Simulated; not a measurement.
```cif
data_structure
_symmetry_space_group_name_H-M 'P 1'
_symmetry_Int_Tables_number 1
_cell_length_a 3.2392
_cell_length_b 3.2392
_cell_length_c 7.8896
_cell_angle_alpha 90.000
_cell_angle_beta 90.000
_cell_angle_gamma 120.000
_cell_volume 71.69
loop_
_atom_site_label
_atom_site_type_symbol
_atom_site_fract_x
_atom_site_fract_y
_atom_site_fract_z
_atom_site_occupancy
Mg1 Mg 0.66667 0.33333 0.33300 1
Mg2 Mg 0.33333 0.66667 0.66633 1
Mg3 Mg 0.00000 0.00000 0.99967 1
O1 O 0.00000 0.00000 0.25033 1
O2 O 0.66667 0.33333 0.58367 1
O3 O 0.33333 0.66667 0.91700 1
```

Space group R3m; started from the zincblende prototype, which need not be the ambient phase; changed on purpose from its base cell (epitaxial 111 strain +0.4%); computed pressure about 3 GPa in this cell.

These are results of an electronic-structure code, DFT, PBE, plane waves, PAW, not measurements.

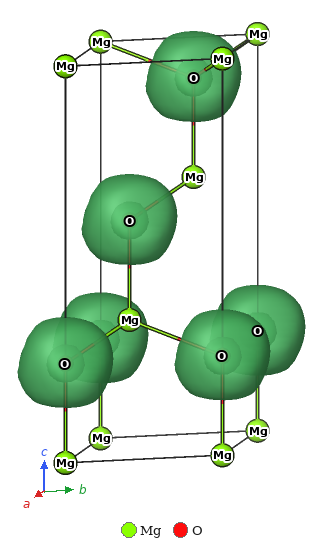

MgO. Isosurface of the ELF at 0.7 (green), seen slightly off an axis. Core shells and regions of very low density are left out. Sticks mark near contacts.

In a PAW calculation such maps are meaningful between the atoms, not at the nuclei.

**Where are the electrons localised?**

The surface consists of three regions wrapped around O (the valence shell of each), counted in one cell of 6 atoms. Any copies at cell faces, edges or corners count once.

Values along some short contacts:
Mg–O (1.98 Å): the ELF peaks at about 0.85 in the valence shell of O, 0.7 Å from its nucleus, and is about 0.35 at the midpoint; a closed-shell, largely ionic contact.

**Does the calculation make it a metal, or give it a gap?**

It is gapped, with a Kohn–Sham gap of 3.6 eV on the k-point mesh (the band edges may lie off the mesh, which would make the gap smaller).

Timing: the PBE single point behind this (2 atoms in its input) took 1.1 s (wall time) on 4 threads (processor not recorded). Launch command: `dft run input.yaml --threads 4 --pin off --max-ram 3686MiB --backend cpu --events-out ev --progress --plain --runs-dir out`. The program was a development build.
